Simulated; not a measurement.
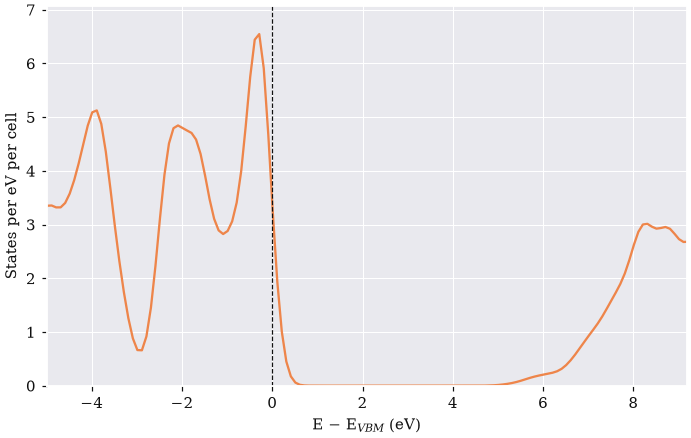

Density of states of SiO2, space group P4_2/nmc (No. 137), 6 atoms in the cell, relaxed with r2SCAN (a = 2.825 Å, c = 8.189 Å (tetragonal axes)). Level of theory: PBE, built-in PAW set, no spin polarisation, no spin-orbit coupling, 10×10×4 k mesh, 420 eV cutoff, Fermi-Dirac smearing of 0.02 eV. Energies are counted from the top of the valence band. The DOS curve is built from the levels of the k mesh with Gaussians 0.55 eV wide, which also blur the band edges; ripples of that width can come from the mesh.

There is a gap; over the k points computed it is 5.18 eV (indirect; the smallest direct gap on the k mesh is 5.54 eV). Within the window shown, the tallest peak of the filled states lies 0.3 eV under the valence-band top, at about 6.5 states per eV and cell.

LDA, GGA and most meta-GGA functionals understate gaps. The cell is at 7 GPa in this functional. The usual form of SiO2 is α-quartz.

The PBE band structure behind this (6 atoms in its input) took 2.7 s of wall time on 2 threads of AMD EPYC 7R13 (Zen 3). Launch command: `dft run input.yaml --threads 2 --pin off --max-ram 20275MiB --backend cpu --events-out ev --progress --plain --runs-dir out`. The host was shared, and the program was a development build.
